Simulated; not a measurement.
The calculation's input:

```
crystal:
  lattice:
    - [4.13078, 0.0, 0.0]
    - [0.0, 4.13078, 0.0]
    - [0.0, 0.0, 4.13078]
  atoms:
    - { symbol: Si, position: [0.0, 0.0, 0.5] }
    - { symbol: Si, position: [0.5, 0.0, 0.0] }
    - { symbol: Si, position: [0.0, 0.5, 0.0] }
    - { symbol: "N", position: [0.23952, 0.23952, 0.76048] }
    - { symbol: "N", position: [0.76048, 0.76048, 0.76048] }
    - { symbol: "N", position: [0.23952, 0.76048, 0.23952] }
    - { symbol: "N", position: [0.76048, 0.23952, 0.23952] }
hamiltonian:
  xc: pbe
  pseudopotentials: { kind: paw }
kpoints:
  mp_grid: { grid: [7, 7, 7] }
scf:
  occupations: { method: fermi_dirac, width: 0.05 }
basis:
  ecutwfc: "300 eV"
output:
  forces: true
  stress: true
  eigenvalues: true
  write_density: true
  write_potential: true
  elf: true
  volumetric_format: npy
```

Run with:

```sh
dft run input.yaml --threads 4 --pin off --max-ram 11264MiB --backend cpu --events-out ev --progress --plain --runs-dir out
```

Below, planes, directions and counts refer to the conventional cell (a = 4.13 Å, b = 4.13 Å, c = 4.13 Å, α = 90.00°, β = 90.00°, γ = 90.00°).

Space group P-43m; a generated structure, not necessarily the stable one; the program warned that the cutoff is below the recommended one.

Computed with Kohn-Sham DFT of a periodic cell, PBE, built-in PAW.

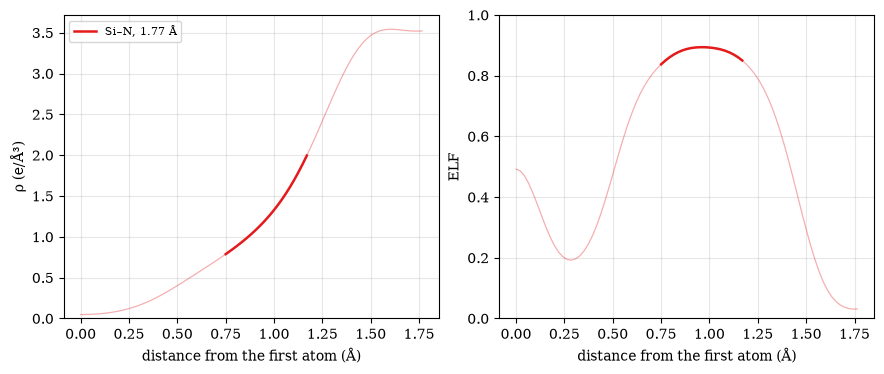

Si3N4. Valence charge density (pseudo) and electron localisation function along straight lines between neighbouring atoms. Thin, pale parts lie inside the atomic spheres.

In a PAW calculation such maps are meaningful between the atoms, not at the nuclei.

> What kind of bonding do the profiles show?

Si–N (1.77 Å): ρ is about 1 e/Å³ halfway; the ELF peaks at about 0.90 between the atoms, as expected for a shared but strongly polarised pair.

Timing: the PBE single point behind this (7 atoms in its input) took 0.78 s (wall time) on 4 threads of Arm Neoverse V2, with a peak memory of 0.33 GiB. The host was shared, so the time is rough. The program was a development build.
